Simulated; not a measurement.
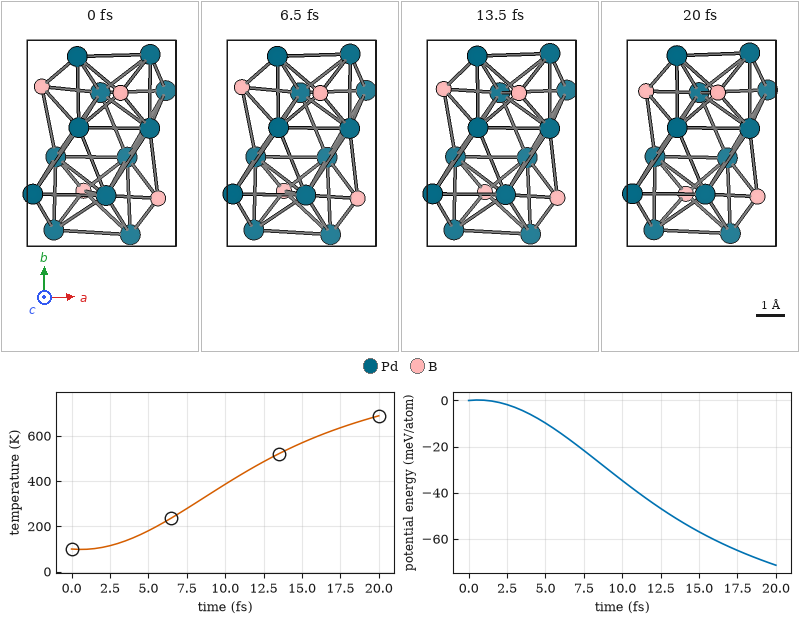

A Born-Oppenheimer molecular dynamics run of a 16-atom cell of BPd3, 20 fs long. Frames and the history of the run. A ball-and-stick model of the simulation cell, seen along the c axis. Bonds to atoms that aren't drawn are left out.

Computed with DFT, PAW plane waves, PBE. Settings: plane-wave cutoff 350 eV; k-point mesh 3 × 2 × 3; cold smearing 0.15 eV; constant energy (NVE); velocities drawn for 100 K; time step 0.5 fs.

> What do the frames and curves show?

Root-mean-square distances from the starting positions over the second half, with the common drift of all atoms taken out: B 0.14 Å, Pd 0.04 Å. The run lasts only 20 fs, too short to tell vibration from diffusion. Over the second half the temperature averages 557 K (spread ±92 K). It is well above the start because potential energy is released as heat. The potential energy still changes at the end, so equilibrium isn't shown. The potential energy in the second half lies on average 55.4 meV per atom below the first frame. The first frame is far from relaxed (forces up to 4.6 eV/Å), so much of the motion is the structure settling. The total energy stays between −0.022 and 0 meV per atom of its start. A straight-line fit has a slope that amounts to −0.023 meV per atom over 20 fs (under 0.1 % of the mean kinetic energy), and the ripple about it is under 0.1 % of the kinetic energy's fluctuation. With a drift under 2 % and a ripple under 7 %, the integration is accurate. The settings are unsound, so the numbers of this run aren't to be trusted.

Limits of the set-up: the k-point mesh may be coarse for a cell with partly filled bands; the cutoff lies below the recommended one.

Run time: the run behind this (16 atoms in its input) needed 4.9 min (wall time) on 2 threads of Arm Neoverse V1, with a peak memory of 0.69 GiB. Launch command: `dft run input.yaml --threads 2 --pin off --max-ram 2560MiB --backend cpu --events-out ev --progress --plain --runs-dir out`. The host was shared with other jobs. The program was a development build.
